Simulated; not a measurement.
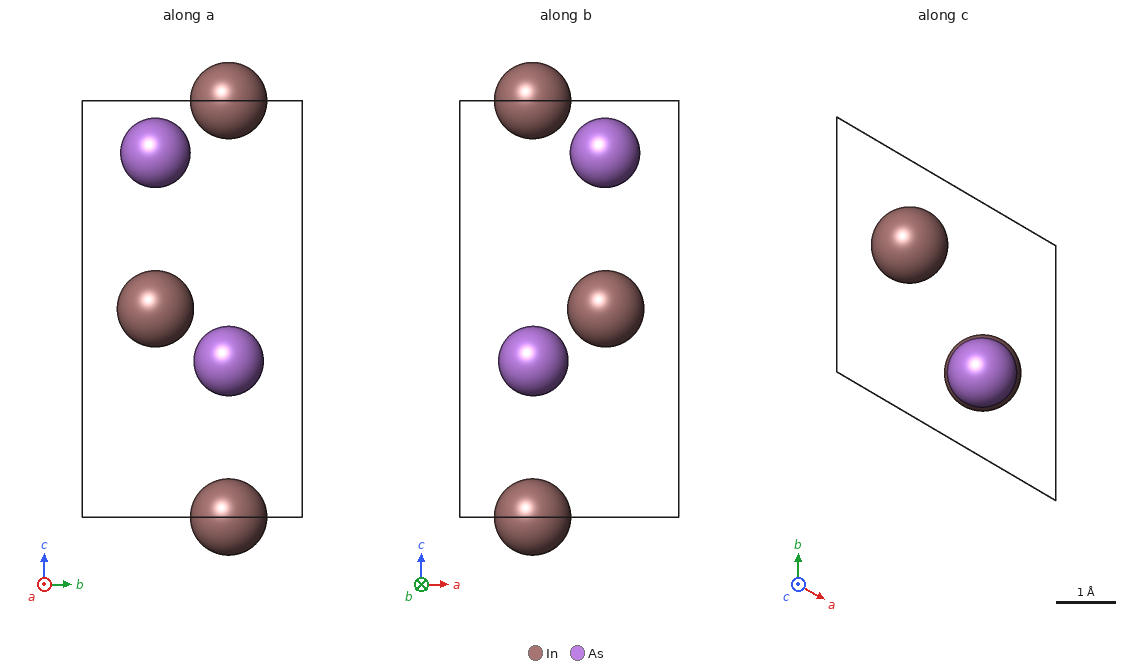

This spheres-only model is shown along the a axis, along the b axis and along the c axis. Lines trace the edges of the unit cell.

Lattice parameters: a = 4.3121 Å, b = 4.3319 Å, c = 7.0792 Å, α = 90.000°, β = 90.000°, γ = 120.455°.

Q: Put the structure into a CIF in P1 with every atom of the cell, with free fractional coordinates to two decimals.

A:
```cif
data_structure
_symmetry_space_group_name_H-M 'P 1'
_symmetry_Int_Tables_number 1
_cell_length_a 4.3121
_cell_length_b 4.3319
_cell_length_c 7.0792
_cell_angle_alpha 90.000
_cell_angle_beta 90.000
_cell_angle_gamma 120.455
_cell_volume 113.99
loop_
_atom_site_label
_atom_site_type_symbol
_atom_site_fract_x
_atom_site_fract_y
_atom_site_fract_z
_atom_site_occupancy
In1 In 0.33 0.67 0.00 1
In2 In 0.67 0.33 0.50 1
As1 As 0.34 0.67 0.37 1
As2 As 0.66 0.33 0.87 1
```

The structure was taken from a structure type filled with these elements by a generator (whether the compound takes this form wasn't checked). The cell was then strained or its atoms displaced on purpose. A calculation with the program used it as input.

Time and hardware: the PBE single point behind this (4 atoms in its input) took 11 s of wall time on 4 threads (processor not recorded). Launch command: `dft run input.yaml --threads 4 --pin off --max-ram 3686MiB --backend cpu --events-out ev --progress --plain --runs-dir out`. The program was a development build.
